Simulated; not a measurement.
**HfO2: geometry relaxation (part 1 of 3)**

HfO2 (6 atoms in the cell), computed with DFT, PBE, PAW with the program's default frozen-core files, scalar-relativistic, no spin polarisation.

The structure was built on a prototype by a generator; it need not be a known phase. Its volume is 0.80 times that of the source entry. It belongs to a series of runs on one base structure; here: rutile relaxed under pressure, PAW files.

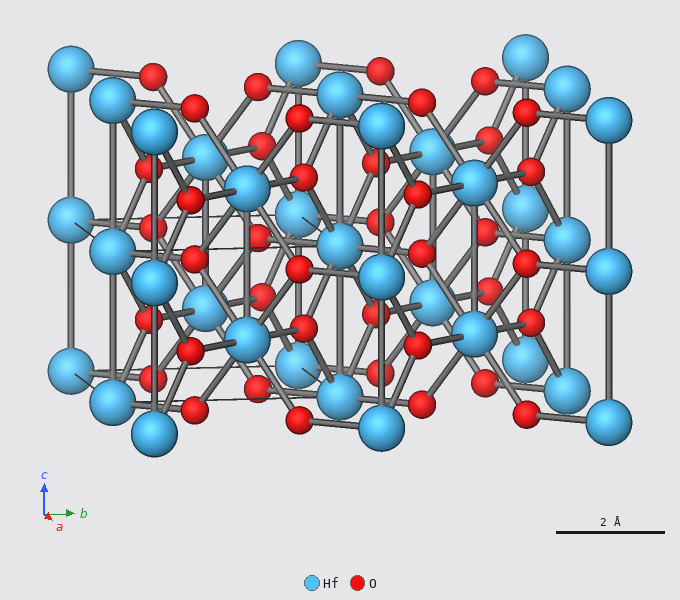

Figure 1. The input geometry (ball-and-stick view of the cell of the calculation, repeated 2 × 2 × 2, seen slightly off an axis). An atom can appear more than once, as a periodic image. Near neighbours in the periodic cell (some may lie outside the picture): Hf has 2 Hf at 2.85 Å and 6 O at 1.86 Å; O has 3 Hf at 1.86 Å.

Input file:
```yaml
crystal:
  lattice:
    - [4.3137951766, 0.0, 0.0]
    - [0.0, 4.3137951766, 0.0]
    - [0.0, 0.0, 2.8471048165]
  atoms:
    - { symbol: Hf, position: [0.0, 0.0, 0.0] }
    - { symbol: Hf, position: [0.5, 0.5, 0.5] }
    - { symbol: O, position: [0.305, 0.305, 0.0] }
    - { symbol: O, position: [0.695, 0.695, 0.0] }
    - { symbol: O, position: [0.805, 0.195, 0.5] }
    - { symbol: O, position: [0.195, 0.805, 0.5] }
kpoints:
  mp_grid: { grid: [7, 7, 11] }
scf:
  occupations: { method: fermi_dirac, width: 0.05 }
hamiltonian:
  xc: pbe
  pseudopotentials: { kind: paw }
output:
  forces: true
  stress: true
  eigenvalues: true
  write_density: true
  write_potential: true
  elf: true
  volumetric_format: npy
relax:
  f_tol: 0.005
  max_steps: 40
  cell: { p_target: 88.0, stress_tol: 0.044 }
```

Machine: 2 threads of Intel Xeon @ 2.50GHz (Skylake/Cascade Lake), 189 GiB of memory available, shared host.

Launch command:
```bash
dft run input.yaml --threads 2 --pin off --max-ram 5120MiB --backend cpu --events-out ev --progress --plain --runs-dir out
```

What the program printed:
```
Engine: dft, x86_64-unknown-linux-gnu
Pseudopotentials: kind: paw
Pseudopotential: Hf, paw, valence charge 26, recommended cutoff 420 eV (normal), Hf.paw
Pseudopotential: O, paw, valence charge 6, recommended cutoff 420 eV (normal), O.paw
Functional definition: PBE
  parameter kappa = 0.804
  parameter beta = 0.06672455060314922
  exchange = pbe_x(kappa = kappa, mu = beta*pi^2/3)
  correlation = pbe_c(beta = beta)
Crystal: 6 atoms, lattice volume = 52.981 Å³
Basis set: ecut = 420 eV, 1017 PW (Γ), exchange–correlation on 60×60×40 points (8 copies of the dense FFT grid, shifted against one another)
Bands: 46, of which v1, the nominal top of the filled ones, is band 38 counted from 1 (37 counted from 0)
Symmetry: 16 space group operations
Space group: P42/mnm (ITA 136), of the structure as read, at distance tolerance 3.8e-5 Å
k-points: 60 of 539
Non-local potential: Hf, projectors of the file, l = 0: 3, l = 1: 2, l = 2: 2, l = 3: 3
Non-local potential: O, projectors of the file, l = 0: 2, l = 1: 2, l = 2: 1
PAW form: soft (Blöchl's): semilocal exchange-correlation on the pseudo side does not see the compensation charge
PAW one-centre angular grid: Hf, 590 points (default); XC on 64 Gauss nodes
PAW one-centre angular grid: O, 110 points (default); XC on 64 Gauss nodes
Initial density: superposition of atomic densities (neutral atoms: chi_scale 0, normalization atom), corrected by the library's trained network
Initial wavefunctions: pseudopotential atomic-orbital guess
Functional: x = pbe(κ = 0.804, μ = 0.2195149727645171), c = pbe(β = 0.06672455060314922)
SCF iter   1: F=—  HF=-33713.577050 eV  |F-HF|=—  |Δ(HF+E_count)|=         —  Δρ=7.66e-3  dr2=1.91e-2  ethr=1.77e-3  ⟨swp⟩=5.8  Hψ=9576  notcnv=0  defer=9
preconditioner: auto → Resta (q_TF=auto, 2.897 Å⁻¹)  ε∞=5.9  [insulator: Δε(μ)=5.013 eV  Ē_g=19.503 eV  σ=0.050 eV  W_gap=1.00  n_scr=18 (ndim 8)  ℏωp=43.3 eV  f_vac=0.039  D(μ)=0.00/eV (n_scr^D=0)  ε∞_Penn≈5.9]
SCF iter   2: F=—  HF=-33713.574109 eV  |F-HF|=—  |Δ(HF+E_count)|=   2.94e-3  Δρ=4.43e-3  dr2=6.48e-3  ethr=2.51e-5  ⟨swp⟩=2.0  Hψ=4670  notcnv=0  defer=57
SCF iter   3: F=—  HF=-33713.573923 eV  |F-HF|=—  |Δ(HF+E_count)|=   1.85e-4  Δρ=1.08e-3  dr2=4.84e-4  ethr=8.52e-6  ⟨swp⟩=2.0  Hψ=4849  notcnv=0  defer=57
SCF iter   4: F=—  HF=-33713.573515 eV  |F-HF|=—  |Δ(HF+E_count)|=   4.08e-4  Δρ=4.56e-4  dr2=4.89e-5  ethr=6.37e-7  ⟨swp⟩=2.0  Hψ=4936  notcnv=0  defer=57
SCF iter   5: F=—  HF=-33713.573463 eV  |F-HF|=—  |Δ(HF+E_count)|=   5.14e-5  Δρ=1.43e-4  dr2=6.39e-6  ethr=6.43e-8  ⟨swp⟩=2.0  Hψ=4724  notcnv=0  defer=57
SCF iter   6: F=—  HF=-33713.573467 eV  |F-HF|=—  |Δ(HF+E_count)|=   3.15e-6  Δρ=3.50e-5  dr2=4.31e-7  ethr=8.41e-9  ⟨swp⟩=2.0  Hψ=4389  notcnv=0  defer=57
SCF iter   7: F=-33713.573467 eV  HF=-33713.573467 eV  |F-HF|=5.37e-8  |Δ(HF+E_count)|=   3.60e-7  Δρ=9.09e-6  dr2=3.43e-8  ethr=1.32e-10  ⟨swp⟩=14.0  Hψ=21987  notcnv=0
SCF 1 converged in 7 iterations: F = -33713.573467 eV  dr2 = 3.43e-8
  Residual-converged pass: ⟨swp⟩=1.0  Hψ=3001  notcnv=0  max |occ|·‖R‖ = 7.0e-9 eV (tolerance 1.0e-8 eV)  dr2=3.43e-8  dr2_onsite=8.47e-8  max |Δocc| = 0.0e0
  greatest PAW one-centre occupation: 0.999 electrons in one spin orbital (limit 2), on the Hf atom at site 0 (counted from 0), in its partial waves of l = 0
relax step   1: F+E_penalty+E_count = -33713.57346689 eV  Δ(F+E_penalty+E_count) = +0.000e0 eV  max|allowed force component| = 1.524e0 eV/Å  Δτ_max = 0.0000 Å  P = +176.131 GPa  Ω = 52.981 Å³  (7 SCF iters, dr2 threshold 1.00e-7 eV, accepted)
Crystal: 6 atoms, lattice volume = 58.737 Å³
Basis set: ecut = 420 eV, 1145 PW (Γ), exchange–correlation on 60×60×40 points (8 copies of the dense FFT grid, shifted against one another)
Initial density: handed on by an earlier stage of this run
Initial wavefunctions: those handed on with the density
iter 1 solved again at ethr=4.47e-4 eV; its pass at ethr=3.10e-3 eV (dr2=3.40e-1 eV) is discarded
SCF iter   1: F=—  HF=-33718.709301 eV  |F-HF|=—  |Δ(HF+E_count)|=         —  Δρ=2.61e-2  dr2=3.40e-1  ethr=4.47e-4  ⟨swp⟩=1.8  Hψ=13977  notcnv=0
preconditioner: auto → Resta (q_TF=auto, 2.848 Å⁻¹)  ε∞=5.7  [insulator: Δε(μ)=4.733 eV  Ē_g=18.902 eV  σ=0.050 eV  W_gap=1.00  n_scr=22 (ndim 8)  ℏωp=41.1 eV  f_vac=0.076  D(μ)=0.00/eV (n_scr^D=0)  ε∞_Penn≈5.7]
SCF iter   2: F=—  HF=-33718.617872 eV  |F-HF|=—  |Δ(HF+E_count)|=   9.14e-2  Δρ=9.42e-3  dr2=8.06e-2  ethr=4.47e-4  ⟨swp⟩=2.0  Hψ=4876  notcnv=0
SCF iter   3: F=—  HF=-33718.596607 eV  |F-HF|=—  |Δ(HF+E_count)|=   2.13e-2  Δρ=4.19e-3  dr2=1.74e-2  ethr=1.06e-4  ⟨swp⟩=2.0  Hψ=4656  notcnv=0
SCF iter   4: F=—  HF=-33718.593097 eV  |F-HF|=—  |Δ(HF+E_count)|=   3.51e-3  Δρ=1.49e-3  dr2=1.79e-3  ethr=2.29e-5  ⟨swp⟩=2.0  Hψ=5018  notcnv=0  defer=44
SCF iter   5: F=—  HF=-33718.590736 eV  |F-HF|=—  |Δ(HF+E_count)|=   2.36e-3  Δρ=1.06e-3  dr2=5.81e-4  ethr=2.36e-6  ⟨swp⟩=2.2  Hψ=5006  notcnv=0  defer=44
SCF iter   6: F=—  HF=-33718.591240 eV  |F-HF|=—  |Δ(HF+E_count)|=   5.04e-4  Δρ=2.16e-4  dr2=3.56e-5  ethr=7.64e-7  ⟨swp⟩=2.0  Hψ=4964  notcnv=0  defer=45
SCF iter   7: F=—  HF=-33718.591267 eV  |F-HF|=—  |Δ(HF+E_count)|=   2.67e-5  Δρ=7.83e-5  dr2=2.75e-6  ethr=4.68e-8  ⟨swp⟩=2.0  Hψ=4942  notcnv=0  defer=45
SCF iter   8: F=-33718.591271 eV  HF=-33718.591271 eV  |F-HF|=4.50e-8  |Δ(HF+E_count)|=   4.28e-6  Δρ=1.65e-5  dr2=1.37e-7  ethr=7.89e-10  ⟨swp⟩=14.7  Hψ=27773  notcnv=0
SCF 2 converged in 8 iterations: F = -33718.591271 eV  dr2 = 1.37e-7
  greatest PAW one-centre occupation: 0.999 electrons in one spin orbital (limit 2), on the Hf atom at site 1 (counted from 0), in its partial waves of l = 0
relax step   2: F+E_penalty+E_count = -33718.59127105 eV  Δ(F+E_penalty+E_count) = -5.018e0 eV  max|allowed force component| = 2.806e-1 eV/Å  Δτ_max = 0.0073 Å  P = +100.130 GPa  Ω = 58.737 Å³  energy of the carried Pulay correction = -3.481e-2 eV  (8 SCF iters, dr2 threshold 6.00e-7 eV, accepted)
Crystal: 6 atoms, lattice volume = 59.581 Å³
Basis set: ecut = 420 eV, 1179 PW (Γ), exchange–correlation on 60×60×40 points (8 copies of the dense FFT grid, shifted against one another)
iter 1 solved again at ethr=1.25e-5 eV; its pass at ethr=3.10e-3 eV (dr2=9.46e-3 eV) is discarded
SCF iter   1: F=—  HF=-33719.147445 eV  |F-HF|=—  |Δ(HF+E_count)|=         —  Δρ=4.83e-3  dr2=9.05e-3  ethr=1.25e-5  ⟨swp⟩=2.1  Hψ=16473  notcnv=0
preconditioner: auto → Resta (q_TF=auto, 2.841 Å⁻¹)  ε∞=5.7  [insulator: Δε(μ)=4.711 eV  Ē_g=18.905 eV  σ=0.050 eV  W_gap=1.00  n_scr=18 (ndim 8)  ℏωp=40.8 eV  f_vac=0.052  D(μ)=0.00/eV (n_scr^D=0)  ε∞_Penn≈5.7]
SCF iter   2: F=—  HF=-33719.145301 eV  |F-HF|=—  |Δ(HF+E_count)|=   2.14e-3  Δρ=2.29e-3  dr2=2.63e-3  ethr=1.19e-5  ⟨swp⟩=2.0  Hψ=3447  notcnv=0
SCF iter   3: F=—  HF=-33719.144645 eV  |F-HF|=—  |Δ(HF+E_count)|=   6.56e-4  Δρ=6.35e-4  dr2=2.67e-4  ethr=3.46e-6  ⟨swp⟩=2.0  Hψ=4524  notcnv=0
SCF iter   4: F=—  HF=-33719.144731 eV  |F-HF|=—  |Δ(HF+E_count)|=   8.59e-5  Δρ=2.22e-4  dr2=3.12e-5  ethr=3.52e-7  ⟨swp⟩=2.0  Hψ=4916  notcnv=0
SCF iter   5: F=—  HF=-33719.144743 eV  |F-HF|=—  |Δ(HF+E_count)|=   1.22e-5  Δρ=5.36e-5  dr2=1.95e-6  ethr=4.10e-8  ⟨swp⟩=2.0  Hψ=4983  notcnv=0
SCF iter   6: F=—  HF=-33719.144745 eV  |F-HF|=—  |Δ(HF+E_count)|=   1.63e-6  Δρ=2.93e-5  dr2=4.46e-7  ethr=7.89e-10  ⟨swp⟩=12.1  Hψ=27027  notcnv=0
SCF iter   7: F=-33719.144744 eV  HF=-33719.144744 eV  |F-HF|=5.53e-8  |Δ(HF+E_count)|=   1.09e-6  Δρ=1.35e-5  dr2=7.36e-8  ethr=5.87e-10  ⟨swp⟩=10.2  Hψ=25608  notcnv=0
SCF 3 converged in 7 iterations: F = -33719.144744 eV  dr2 = 7.36e-8
relax step   3: F+E_penalty+E_count = -33719.14474382 eV  Δ(F+E_penalty+E_count) = -5.535e-1 eV  max|allowed force component| = 1.566e-1 eV/Å  Δτ_max = 0.0116 Å  P = +89.912 GPa  Ω = 59.581 Å³  energy of the carried Pulay correction = -3.961e-2 eV  (7 SCF iters, dr2 threshold 6.00e-7 eV, accepted)
Crystal: 6 atoms, lattice volume = 59.746 Å³
iter 1 solved again at ethr=8.16e-7 eV; its pass at ethr=3.10e-3 eV (dr2=6.20e-4 eV) is discarded
SCF iter   1: F=—  HF=-33719.239036 eV  |F-HF|=—  |Δ(HF+E_count)|=         —  Δρ=1.16e-3  dr2=6.00e-4  ethr=8.16e-7  ⟨swp⟩=3.3  Hψ=14682  notcnv=0
preconditioner: auto → Resta (q_TF=auto, 2.840 Å⁻¹)  ε∞=5.7  [insulator: Δε(μ)=4.678 eV  Ē_g=18.898 eV  σ=0.050 eV  W_gap=1.00  n_scr=18 (ndim 8)  ℏωp=40.8 eV  f_vac=0.045  D(μ)=0.00/eV (n_scr^D=0)  ε∞_Penn≈5.7]
SCF iter   2: F=—  HF=-33719.238864 eV  |F-HF|=—  |Δ(HF+E_count)|=   1.71e-4  Δρ=5.45e-4  dr2=1.72e-4  ethr=7.90e-7  ⟨swp⟩=2.1  Hψ=3452  notcnv=0
SCF iter   3: F=—  HF=-33719.238971 eV  |F-HF|=—  |Δ(HF+E_count)|=   1.07e-4  Δρ=1.55e-4  dr2=1.55e-5  ethr=2.27e-7  ⟨swp⟩=2.0  Hψ=4567  notcnv=0
SCF iter   4: F=—  HF=-33719.238967 eV  |F-HF|=—  |Δ(HF+E_count)|=   4.35e-6  Δρ=6.13e-5  dr2=2.25e-6  ethr=2.04e-8  ⟨swp⟩=2.0  Hψ=5040  notcnv=0
SCF iter   5: F=—  HF=-33719.238967 eV  |F-HF|=—  |Δ(HF+E_count)|=   4.03e-7  Δρ=2.82e-5  dr2=5.56e-7  ethr=7.89e-10  ⟨swp⟩=11.7  Hψ=26881  notcnv=0
SCF iter   6: F=-33719.238967 eV  HF=-33719.238967 eV  |F-HF|=1.59e-8  |Δ(HF+E_count)|=   1.92e-7  Δρ=1.26e-5  dr2=6.92e-8  ethr=7.32e-10  ⟨swp⟩=10.0  Hψ=25023  notcnv=0
SCF 4 converged in 6 iterations: F = -33719.238967 eV  dr2 = 6.92e-8
relax step   4: F+E_penalty+E_count = -33719.23896724 eV  Δ(F+E_penalty+E_count) = -9.422e-2 eV  max|allowed force component| = 5.070e-2 eV/Å  Δτ_max = 0.0002 Å  P = +87.917 GPa  Ω = 59.746 Å³  energy of the carried Pulay correction = -4.054e-2 eV  (6 SCF iters, dr2 threshold 6.00e-7 eV, accepted)
Crystal: 6 atoms, lattice volume = 59.723 Å³
iter 1 solved again at ethr=4.22e-8 eV; its pass at ethr=3.10e-3 eV (dr2=3.21e-5 eV) is discarded
SCF iter   1: F=—  HF=-33719.226445 eV  |F-HF|=—  |Δ(HF+E_count)|=         —  Δρ=2.72e-4  dr2=3.62e-5  ethr=4.22e-8  ⟨swp⟩=3.0  Hψ=13415  notcnv=0
preconditioner: auto → Resta (q_TF=auto, 2.840 Å⁻¹)  ε∞=5.7  [insulator: Δε(μ)=4.673 eV  Ē_g=18.903 eV  σ=0.050 eV  W_gap=1.00  n_scr=18 (ndim 8)  ℏωp=40.8 eV  f_vac=0.045  D(μ)=0.00/eV (n_scr^D=0)  ε∞_Penn≈5.7]
SCF iter   2: F=—  HF=-33719.226600 eV  |F-HF|=—  |Δ(HF+E_count)|=   1.55e-4  Δρ=1.42e-4  dr2=1.08e-5  ethr=4.22e-8  ⟨swp⟩=2.4  Hψ=4478  notcnv=0
SCF iter   3: F=-33719.226595 eV  HF=-33719.226595 eV  |F-HF|=6.55e-8  |Δ(HF+E_count)|=   4.45e-6  Δρ=2.16e-5  dr2=1.50e-7  ethr=6.41e-10  ⟨swp⟩=9.2  Hψ=24398  notcnv=0
SCF 5 converged in 3 iterations: F = -33719.226595 eV  dr2 = 1.50e-7
relax step   5: F+E_penalty+E_count = -33719.22659540 eV  Δ(F+E_penalty+E_count) = +1.237e-2 eV  max|allowed force component| = 1.031e-3 eV/Å  Δτ_max = 0.0009 Å  P = +88.062 GPa  Ω = 59.723 Å³  energy of the carried Pulay correction = -4.041e-2 eV  (3 SCF iters, dr2 threshold 4.87e-7 eV, accepted)
Crystal: 6 atoms, lattice volume = 59.731 Å³
iter 1 solved again at ethr=5.36e-10 eV; its pass at ethr=3.10e-3 eV (dr2=4.07e-7 eV) is discarded
SCF iter   1: F=—  HF=-33719.230581 eV  |F-HF|=—  |Δ(HF+E_count)|=         —  Δρ=3.92e-5  dr2=3.66e-7  ethr=5.36e-10  ⟨swp⟩=3.2  Hψ=13737  notcnv=0
preconditioner: auto → Resta (q_TF=auto, 2.840 Å⁻¹)  ε∞=5.7  [insulator: Δε(μ)=4.674 eV  Ē_g=18.903 eV  σ=0.050 eV  W_gap=1.00  n_scr=18 (ndim 8)  ℏωp=40.8 eV  f_vac=0.045  D(μ)=0.00/eV (n_scr^D=0)  ε∞_Penn≈5.7]
SCF iter   2: F=—  HF=-33719.230746 eV  |F-HF|=—  |Δ(HF+E_count)|=   1.65e-4  Δρ=1.78e-5  dr2=1.06e-7  ethr=4.82e-10  ⟨swp⟩=2.0  Hψ=4878  notcnv=0
SCF iter   3: F=—  HF=-33719.230746 eV  |F-HF|=—  |Δ(HF+E_count)|=   7.57e-9  Δρ=6.35e-6  dr2=2.09e-8  ethr=1.40e-10  ⟨swp⟩=2.1  Hψ=4190  notcnv=0
SCF iter   4: F=-33719.230746 eV  HF=-33719.230746 eV  |F-HF|=1.16e-9  |Δ(HF+E_count)|=   6.01e-9  Δρ=1.98e-6  dr2=3.16e-9  ethr=2.01e-11  ⟨swp⟩=8.0  Hψ=18005  notcnv=0
SCF 6 converged in 4 iterations: F = -33719.230746 eV  dr2 = 3.16e-9
relax step   6: F+E_penalty+E_count = -33719.23074564 eV  Δ(F+E_penalty+E_count) = -4.150e-3 eV  max|allowed force component| = 2.798e-5 eV/Å  Δτ_max = 0.0000 Å  P = +88.000 GPa  Ω = 59.731 Å³  energy of the carried Pulay correction = -4.046e-2 eV  (4 SCF iters, dr2 threshold 1.53e-8 eV, accepted)
Basis set: ecut = 420 eV, 1179 PW (Γ), exchange–correlation on 60×60×48 points (8 copies of the dense FFT grid, shifted against one another)
Initial wavefunctions: pseudopotential atomic-orbital guess (no wavefunctions were taken with the density)
iter 1 solved again at ethr=5.48e-7 eV; its pass at ethr=3.10e-3 eV (dr2=4.16e-4 eV) is discarded
```

The run behind this (6 atoms in its input) took 2.2 min on 2 threads of Intel Xeon at 2.5 GHz (Skylake/Cascade Lake). The machine was shared, and the program was a development build.
